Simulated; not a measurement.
# Calculations on Mg12F

**1. Relaxation**

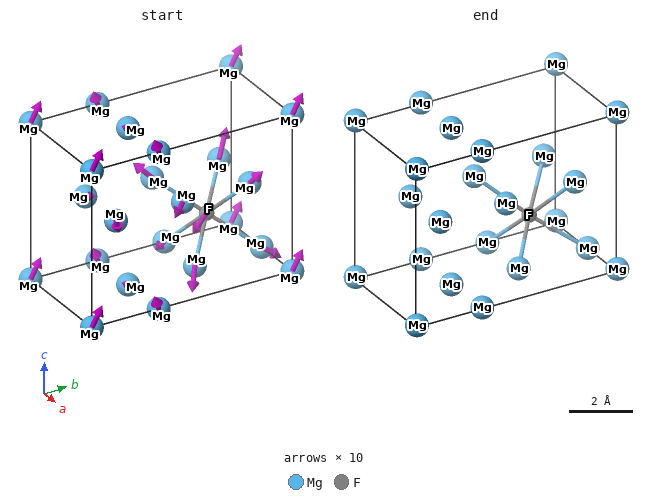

The structure of a defect cell of composition Mg₁₂F before (left) and after (right) a relaxation, at one scale. The purple arrows give the displacements, magnified 10 times.

A ball-and-stick model of the cell of the calculation, seen slightly off an axis.

It is an interstitial F in hcp Mg. The run prepares the start of a later molecular dynamics calculation, from a guessed geometry.

All numbers below come from DFT PBE, scalar-relativistic, plane waves, PAW.

The input:
```yaml
crystal:
  lattice:
    - [6.42, 0.0, 0.0]
    - [-4.815, 8.339825, 0.0]
    - [0.0, 0.0, 5.21304]
  atoms:
    - { symbol: Mg, position: [0.0, 0.0, 0.0] }
    - { symbol: Mg, position: [0.1666667, 0.2222222, 0.5] }
    - { symbol: Mg, position: [0.0, 0.3333333, 0.0] }
    - { symbol: Mg, position: [0.1666667, 0.5555556, 0.5] }
    - { symbol: Mg, position: [0.0, 0.6666667, 0.0] }
    - { symbol: Mg, position: [0.1666667, 0.8888889, 0.5] }
    - { symbol: Mg, position: [0.5, 0.0, 0.0] }
    - { symbol: Mg, position: [0.6666667, 0.2222222, 0.5] }
    - { symbol: Mg, position: [0.5, 0.3333333, 0.0] }
    - { symbol: Mg, position: [0.6666667, 0.5555556, 0.5] }
    - { symbol: Mg, position: [0.5, 0.6666667, 0.0] }
    - { symbol: Mg, position: [0.6666667, 0.8888889, 0.5] }
    - { symbol: F, position: [0.3305242, 0.77668, 0.2460371] }
basis:
  ecutwfc: 420.0
kpoints:
  mp_grid: { grid: [3, 2, 3] }
hamiltonian:
  xc: pbe
scf:
  occupations: { method: fermi_dirac, width: 0.05 }
  lower_state_search: "off"
relax:
  f_tol: 0.08
  max_steps: 25
  adjacent_minimum: "off"
output:
  write_density: true
  write_potential: true
  elf: true
  volumetric_format: npy
```

Run as
```bash
dft run input.yaml --threads 2 --pin off --max-ram 5120MiB --backend cpu --events-out ev --progress --plain --runs-dir out
```

### What changed between the two?

After 8 accepted moves (9 points after the start) the energy has fallen by 0.115 eV per cell of the calculation. The largest force component goes from 0.36 to 0.031 eV/Å. The line search rejected the trial step at point 8 of the run, counted from 0. Mg6 moves most: 0.11 Å roughly along [−1 1 3]. Largest moves by element: Mg 0.11 Å, F 0.09 Å. The cell stays as it was. Some distances before and after: Mg12–F13 2.290 → 2.438 Å, Mg6–F13 2.272 → 2.415 Å, Mg4–F13 2.270 → 2.375 Å, Mg7–F13 2.261 → 2.328 Å. Among the angles between lasting bonds that change: Mg4–F13–Mg7 178.7° → 174.0°, Mg6–F13–Mg12 89.4° → 85.4°, Mg5–F13–Mg7 90.9° → 93.6°.

Limits of the set-up: the cell has an odd number of electrons but was run without spin polarisation; the k-point mesh may be coarse for a cell with partly filled bands; the periodic images lie only 5.2 Å apart, so the values are limited by the cell's size.

**2. Dynamics**

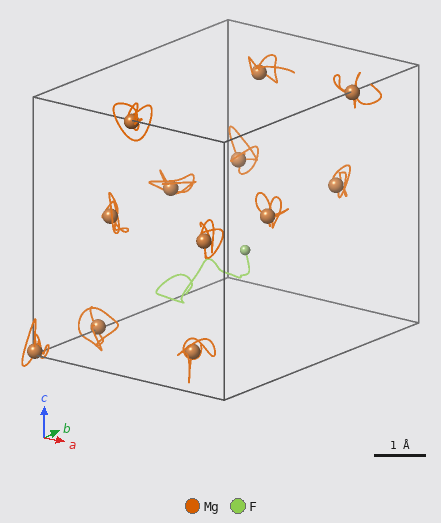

Molecular dynamics of Mg with an interstitial F (13 atoms in the cell), 600 fs long. Lines trace each atom's path, in the colour of its element; spheres stand at the starting positions. Seen slightly off an axis in the simulation cell.

Level of theory: DFT PBE, scalar-relativistic, plane waves, PAW. Settings: plane-wave cutoff 420 eV; k-point mesh 3 × 2 × 3; Fermi-Dirac smearing 0.05 eV; constant energy (NVE); velocities drawn for 1200 K; time step 3 fs.

> What do the traces tell about the motion?

Root-mean-square distances from the starting positions over the second half, with the common drift of all atoms taken out: F 1.79 Å, Mg 0.35 Å. Against the typical shortest distance between atoms in the first frame, about 2.4 Å, the F atoms wander away from their sites and keep going, while the Mg atoms only vibrate. Over the second half the temperature averages 720 K (spread ±73 K). The first frame carries almost no forces, so kinetic energy first flows into potential energy: the temperature drops from 1200 to 419 K within 45 fs, and without a thermostat its mean stays below the start. The potential energy in the second half lies on average 58.3 meV per atom above the first frame. The self-consistency threshold is loose, so the forces are noisy.

Limits of the set-up: the cell has an odd number of electrons but was run without spin polarisation; the k-point mesh may be coarse for a cell with partly filled bands; the periodic images lie only 5.2 Å apart, so the values are limited by the cell's size.

Cost: 3.8 min on 2 threads of AMD EPYC 9R45 96-Core Processor (Zen 5), with other jobs on the host, peak memory 0.73 GiB.

**3. Dynamics**

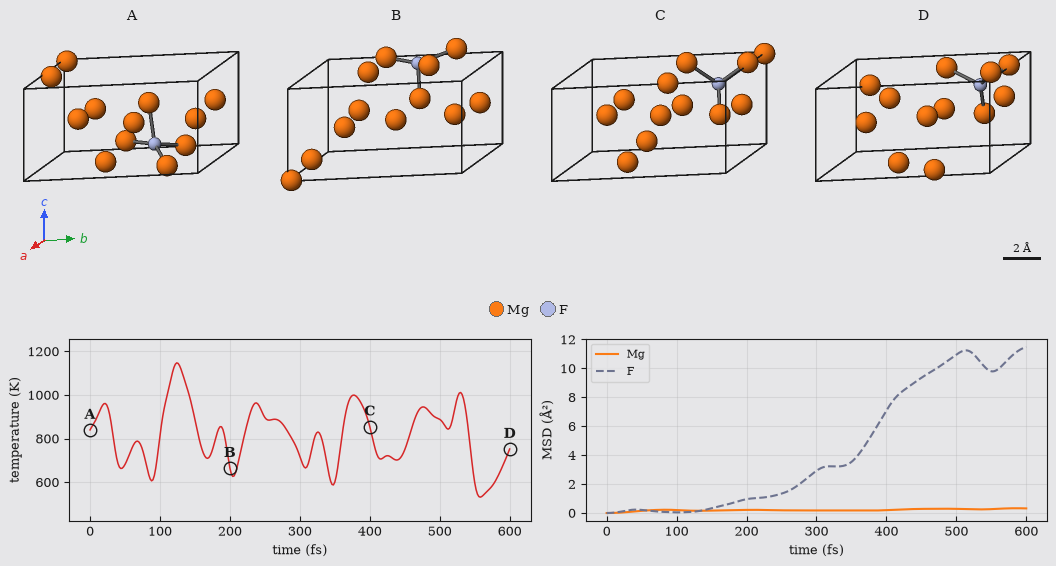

First-principles dynamics of Mg with an interstitial F (13 atoms in the cell), 600 fs long. It starts from the last geometry of an earlier run, with fresh velocities. Frames (A at 0 fs, B at 200 fs, C at 400 fs, D at 600 fs) and the history of the run. The picture is a ball-and-stick view of the simulation cell, seen slightly off an axis. Atoms that leave the cell re-enter on the other side. Bonds to atoms that aren't drawn are left out.

The calculation used DFT PBE, scalar-relativistic, plane waves, PAW. Run with plane-wave cutoff 420 eV; k-point mesh 3 × 2 × 3; Fermi-Dirac smearing 0.05 eV; constant energy (NVE); velocities drawn for 840 K; time step 2 fs.

Q: Describe the run.

A: In the second half of the run the atoms are, in the root-mean-square, this far from where they began (common drift taken out): F 2.84 Å, Mg 0.50 Å. Against the typical shortest distance between atoms in the first frame, about 2.7 Å these are large excursions, but over 600 fs one can't yet tell strong vibration from the start of diffusion. 1 of the 13 free atoms end more than three quarters of that spacing from the start. Over the second half the temperature averages 786 K (spread ±134 K). The potential energy in the second half lies on average 6.5 meV per atom above the first frame.

Limits of the set-up: the cell has an odd number of electrons but was run without spin polarisation; the k-point mesh may be coarse for a cell with partly filled bands; the periodic images lie only 5.2 Å apart, so the values are limited by the cell's size.

The run took 7.4 min on 2 threads of AMD EPYC 9R45 96-Core Processor (Zen 5), on a shared host, peak memory 0.74 GiB.
